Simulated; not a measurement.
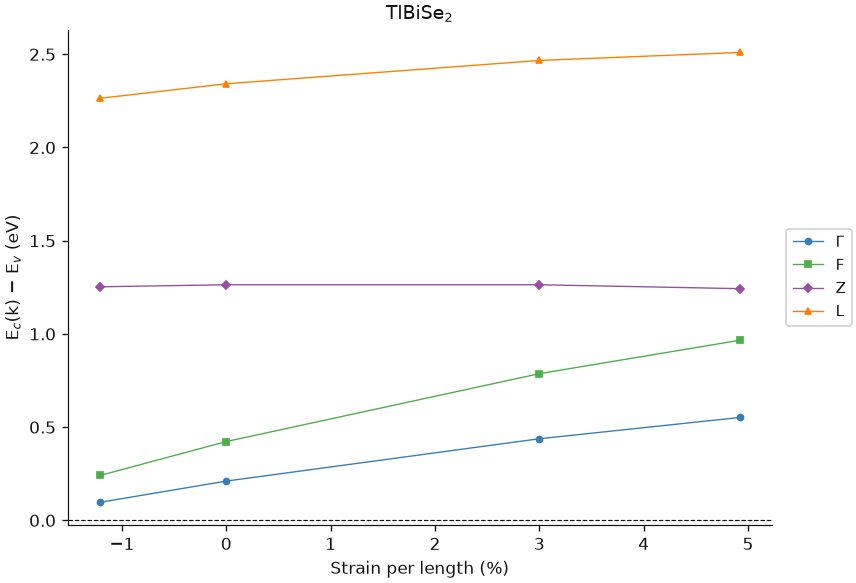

Lowest conduction level at each named k point, counted from the valence-band top at Γ. The names follow the standardised cell of this lattice; in reduced coordinates of the cell that was run, F is (0.5, 0, 0.5), Z is (0.5, 0.5, 0.5) and L is (0.5, 0, 0).

System: TlBiSe₂, space group R-3m, 4 atoms in the primitive cell, relaxed with r2SCAN; unstrained, a = 4.278 Å, c = 22.816 Å (hexagonal axes). All lengths are scaled by the strain listed, and the atoms are relaxed again with r2SCAN. Points keep the names and reduced coordinates of the unstrained primitive cell. PBE, built-in PAW set, no spin polarisation, no spin-orbit coupling, 8×8×8 k mesh, 420 eV cutoff, Fermi-Dirac smearing of 0.02 eV.

How does each level move from −1.21 % to +4.92 %?

Γ rises by 0.45 eV, F rises by 0.73 eV, Z stays within 0.02 eV and L rises by 0.25 eV.

Which of these conduction levels is lowest, and does that change?

The lowest is the one at Γ, over the whole range, so among these points the gap stays direct.

How fast do the levels move with strain?

Straight lines through the points have slopes of +74 at Γ, +118 at F, −2 at Z and +40 at L (meV for each 1 % of strain). The points bend away from straight lines by up to 0.03 eV, so these are means over the range.

The values:
| strain | Γ (eV) | F (eV) | Z (eV) | L (eV) |
| --- | --- | --- | --- | --- |
| −1.21 % | 0.10 | 0.24 | 1.25 | 2.26 |
| 0 % | 0.21 | 0.42 | 1.26 | 2.34 |
| +3 % | 0.44 | 0.79 | 1.26 | 2.47 |
| +4.92 % | 0.55 | 0.97 | 1.24 | 2.51 |

Spin-orbit coupling is left out, which matters for Bi, Tl and Se and can close so small a gap. With spin-orbit coupling the bands at Γ invert, which makes this a topological insulator. The cell was built by a generator and needn't be a form met in nature.

Time and hardware: 4 timed runs behind this (PBE single point; inputs of 4 atoms) took 6.8 to 12 s of wall time each, on 4 threads of Intel Xeon at 2.5 GHz (Skylake/Cascade Lake), where recorded. Launch command of the longest: `dft run input.yaml --threads 4 --pin off --max-ram 4608MiB --backend cpu --events-out ev --progress --plain --runs-dir out`. Some hosts were shared, and the program was a development build.
